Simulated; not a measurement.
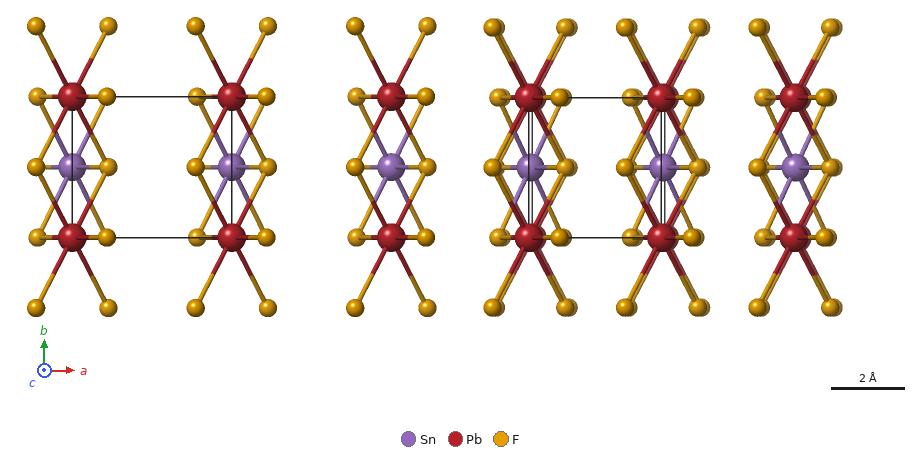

Two geometries of a crystal of SnPbF4 (built on the CaPbI4-10 type type), drawn at one scale. One is the start of a relaxation, the other its converged end. The picture is a ball-and-stick view of the cell of the calculation, repeated 2 × 1 × 1 with one cell outlined, seen along the c axis.

All numbers below come from an electronic-structure code, DFT, r2SCAN+rVV10, plane waves, PAW. (plane-wave cutoff 500 eV; k-point mesh 6 × 6 × 4; occupations fermi dirac; smearing width 0.03 eV; no spin polarisation; cell and atoms relaxed; force threshold 0.01 eV/Å; at most 120 steps)

**Which geometry has the lower energy?**

The right one is the relaxed one. The largest moves relative to the cell, 0.16 Å, are those of F atoms. Pb and Sn stay in place. The drawn cell changes as follows: a 4.381 → 3.642 Å (−16.9 %), b 3.869 → 3.844 Å (−0.7 %), c 6.742 → 6.906 Å (+2.4 %), β 91.7° → 93.8°; the volume changes by −15.6 %. Among the contacts that change: F–Sn 2.418 → 2.440 Å, F–Sn 2.417 → 2.402 Å, F–Pb 2.467 → 2.479 Å. Bond angles that change, for instance: Sn–F–Pb 105.4° → 108.6°, F–Sn–F 75.5° → 73.0°, F–Sn–F 104.5° → 107.0°. The space group stays P2/m (No. 10). Over 8 accepted moves (9 points after the start) the energy falls by 25.3 meV per atom. Largest force component: 0.049 eV/Å at the start, 0.00065 eV/Å at the end. Pressure: −0.48 GPa at the start and 0.00 GPa at the end. At 1 point the geometry stayed and the basis and grid were re-selected for the new cell (energy shift of 1.7 meV per atom at most each time).

The r2SCAN+rVV10 relaxation behind this (6 atoms in its input) took 3.1 min of wall time on 2 threads of Intel Xeon Platinum 8259CL (Skylake/Cascade Lake), with a peak memory of 0.93 GiB. Launch command: `dft run input.yaml --threads 2 --pin off --max-ram 2211MiB --backend cpu --events-out ev --progress --plain --runs-dir out`. The host was shared, and the program was a development build.
